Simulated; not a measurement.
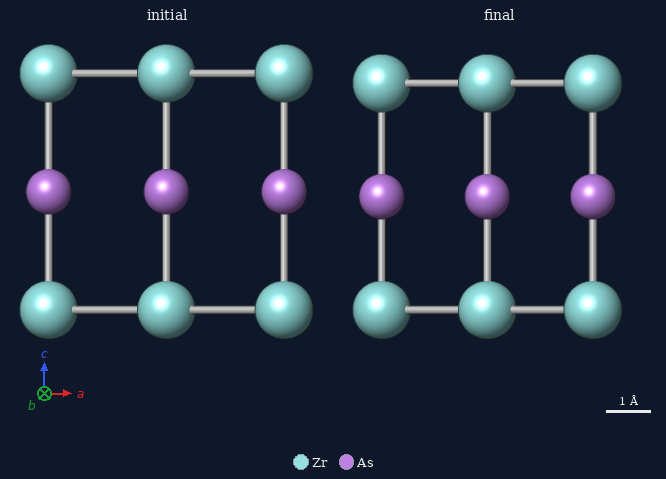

The structure of a crystal of ZrAs (a generated structure, set up in P6/mmm) before (left) and after (right) a relaxation, at one scale.

The picture is a ball-and-stick view of the cell of the calculation, repeated 2 × 1 × 1 with one cell outlined, seen along the b axis.

The run lets cell and atoms move.

The calculation used Kohn-Sham DFT of a periodic cell, PBE, built-in PAW.

Input file:
```yaml
crystal:
  lattice:
    - [3.1038, 0.0, 0.0]
    - [-1.5519, 2.68797, 0.0]
    - [0.0, 0.0, 5.40108]
  atoms:
    - { symbol: Zr, position: [0.0, 0.0, 0.0] }
    - { symbol: As, position: [0.0, 0.0, 0.5] }
hamiltonian:
  xc: pbe
  pseudopotentials: { kind: paw }
kpoints:
  mp_grid: { grid: [10, 10, 5] }
scf:
  occupations: { method: fermi_dirac, width: 0.05 }
output:
  forces: true
  stress: true
  eigenvalues: true
  write_density: true
  write_potential: true
  elf: true
  volumetric_format: npy
relax:
  f_tol: 0.01
  max_steps: 40
  cell: { stress_tol: 0.05, p_target: 30.0 }
```

Launched with:
```bash
dft run input.yaml --threads 2 --pin off --max-ram 5632MiB --backend cpu --events-out ev --progress --plain --runs-dir out
```

> Summarise the run.

The energy rises by 403 meV per atom in 6 accepted moves (7 points after the start). With the target pressure of 30 GPa, the enthalpy E + pV changes by −558 meV per atom. All forces vanish by symmetry, so only the cell relaxes. The pressure goes from 0.05 to 29.99 GPa. The SCF was repeated once at an unchanged geometry on a basis and grid sized afresh for the cell, which shifted the energy by 0.6 meV per atom at most. The atoms keep their places relative to the cell (all moves are under 0.005 Å). The drawn cell changes as follows: a = b 3.104 → 2.786 Å (−10.2 %), c 5.401 → 5.177 Å (−4.2 %); the volume changes by −22.8 %. Near-neighbour distances that change, for instance: Zr–Zr 3.104 → 2.786 Å, As–As 3.104 → 2.786 Å, As–Zr 2.701 → 2.588 Å. The space group stays P6/mmm (No. 191). Cost: 10 s on 2 threads of Arm Neoverse V1 (shared host), peak memory 0.33 GiB.
